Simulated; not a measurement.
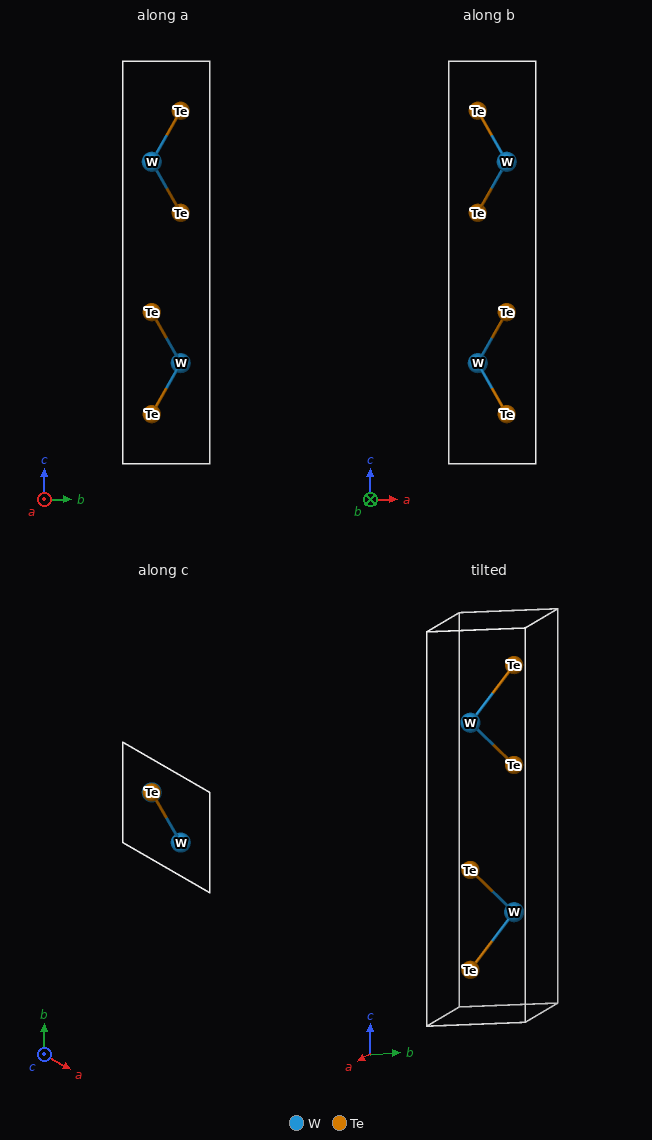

We look at a ball-and-stick model of the crystal along the a axis, along the b axis, along the c axis and slightly off an axis. Atoms at the boundary of the conventional unit cell (the box) are drawn once for each face, edge or corner they touch.

Lattice parameters: a = 3.5393 Å, b = 3.5393 Å, c = 14.2055 Å, α = 90.000°, β = 90.000°, γ = 120.000°.

Question: Transcribe the picture into a CIF with its space group and independent sites, with free fractional coordinates to two decimals.

Answer:
```cif
data_structure
_symmetry_space_group_name_H-M 'P 63/m m c'
_symmetry_Int_Tables_number 194
_cell_length_a 3.5393
_cell_length_b 3.5393
_cell_length_c 14.2055
_cell_angle_alpha 90.000
_cell_angle_beta 90.000
_cell_angle_gamma 120.000
_cell_volume 154.11
loop_
_atom_site_label
_atom_site_type_symbol
_atom_site_symmetry_multiplicity
_atom_site_Wyckoff_symbol
_atom_site_fract_x
_atom_site_fract_y
_atom_site_fract_z
_atom_site_occupancy
W1 W 2 c 0.3333 0.6667 0.25 1
Te1 Te 4 f 0.6667 0.3333 0.38 1
```

Origin of the cell: a structure type filled with these elements by a generator (whether the compound takes this form wasn't checked). Relaxation method: unnamed code, DFT, r2SCAN+rVV10, plane waves, PAW.

Run time: the r2SCAN+rVV10 relaxation behind this (6 atoms in its input) needed 77 s (wall time) on 2 threads of AMD EPYC 7R13 (Zen 3), with a peak memory of 1.3 GiB. The command was `dft run input.yaml --threads 2 --pin off --max-ram 20275MiB --backend cpu --events-out ev --progress --plain --runs-dir out`. The host was shared with other jobs. The program was a development build.
